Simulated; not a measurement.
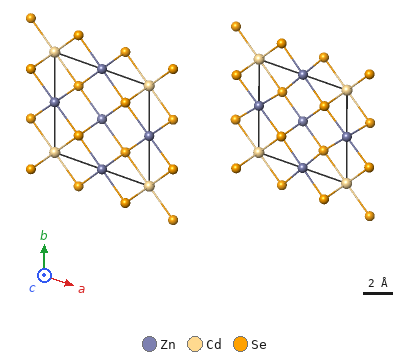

Two geometries of crystalline Zn₃CdSe₄ (built on the Ca3CdO4-65 type type), drawn at one scale. One is the start of a relaxation, the other its converged end. The picture is a ball-and-stick view of the cell of the calculation, seen along the c axis.

Theory: DFT, PBEsol, plane waves, PAW. Settings: plane-wave cutoff 420 eV; k-point mesh 4 × 4 × 6; occupations fermi dirac; smearing width 0.03 eV; no spin polarisation; cell and atoms relaxed; force threshold 0.01 eV/Å; at most 120 steps.

Which one is relaxed?

Answer. The right one is the relaxed one. The energy falls by 1.589 eV per cell of the calculation in 9 accepted moves (10 points after the start). Largest force component: 0.29 eV/Å at the start, 0.0014 eV/Å at the end. The pressure goes from −10.23 to −0.01 GPa. The SCF was repeated once at an unchanged geometry on a basis and grid sized afresh for the cell, which shifted the energy by 8.7 meV per cell of the calculation at most. The largest moves relative to the cell, 0.12 Å, are those of Se atoms. Zn and Cd stay in place. Cell: a = b 7.071 → 6.566 Å (−7.1 %), c 4.103 → 3.805 Å (−7.3 %), γ 109.7° → 109.2°. Volume −19.8 %. Some distances before and after: Se–Zn 2.860 → 2.524 Å, Se–Zn 2.875 → 2.660 Å, Se–Zn 2.890 → 2.676 Å, Cd–Se 2.906 → 2.721 Å. Among the angles between lasting bonds that change: Zn–Se–Zn 178.8° → 173.6°, Se–Zn–Se 89.1° → 86.1°, Se–Zn–Se 90.9° → 93.9°. The space group stays Cmmm (No. 65).

The PBEsol relaxation behind this (8 atoms in its input) needed 71 s on 4 threads of Arm Neoverse V2, with a peak memory of 0.82 GiB. Launch command: `dft run input.yaml --threads 4 --pin off --max-ram 4608MiB --backend cpu --events-out ev --progress --plain --runs-dir out`. The host was shared with other jobs. The program was a development build.
